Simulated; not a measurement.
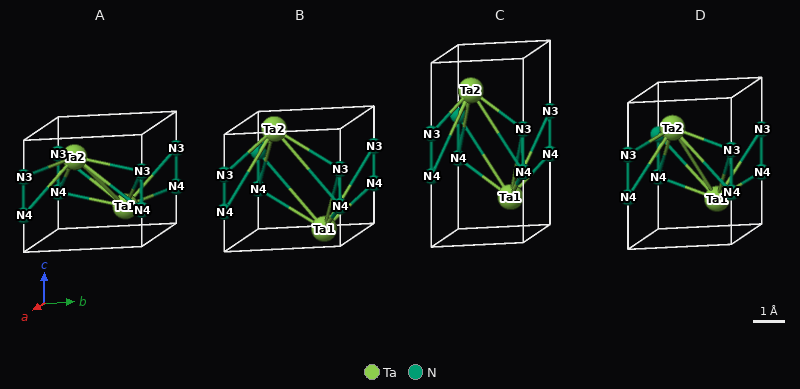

4 geometries from one relaxation of crystalline TaN (a generated structure, set up in P-3m1) (coarse preliminary run), in shuffled order. The picture is a ball-and-stick view of the cell of the calculation, seen slightly off an axis.

Level of theory: DFT PBE, scalar-relativistic, plane waves, PAW. (plane-wave cutoff 420 eV; k-point mesh 6 × 6 × 4; occupations gaussian; smearing width 0.1 eV; no spin polarisation; cell and atoms relaxed; force threshold 0.04 eV/Å; at most 70 steps)

> Put them in the order of the run, from the start to the converged end.

B, A, D, C. They are steps 0, 6, 12, 28, at +2738 meV per atom, +1254 meV per atom, +599 meV per atom relative to the last. The largest moves relative to the cell, 0.96 Å, are those of Ta1 and Ta2. Ta1 goes along +c. By element the largest moves are Ta 0.96 Å, N 0.26 Å. The drawn cell changes as follows: a = b 3.896 → 3.088 Å (−20.7 %), c 3.921 → 6.153 Å (+56.9 %); the volume changes by −1.4 %. Some distances before and after: Ta1–N3 2.690 → 3.957 Å, Ta1–Ta1 3.896 → 3.088 Å, Ta1–Ta2 2.265 → 2.939 Å, Ta1–N4 2.553 → 2.147 Å. Bond angles that change, for instance: Ta1–Ta2–Ta1 118.6° → 63.4°, Ta1–Ta2–N3 67.6° → 101.0°, N3–Ta2–N3 99.5° → 92.0°. The space group stays P-3m1 (No. 164). After 24 accepted moves (28 points after the start) the energy has fallen by 2738 meV per atom. Largest force component: 2.7 eV/Å at the start, 0.012 eV/Å at the end. Pressure: 34.40 GPa at the start and −0.06 GPa at the end. The line search rejected the trial steps at points 17, 18 of the run, counted from 0. The SCF was repeated twice at an unchanged geometry on a basis and grid sized afresh for the cell, which shifted the energy by 168 meV per atom at most.

Limits of the set-up: the k-point mesh may be coarse for a cell with partly filled bands.

Run time: a run of the PBE cell relaxation behind this (4 atoms in its input) took 56 s (wall time) on one thread of Arm Neoverse V1, with a peak memory of 0.32 GiB. Command: `dft run input.yaml --threads 1 --pin off --max-ram 2560MiB --backend cpu --events-out ev --progress --plain --runs-dir out`. The host was shared, and the program was a development build.
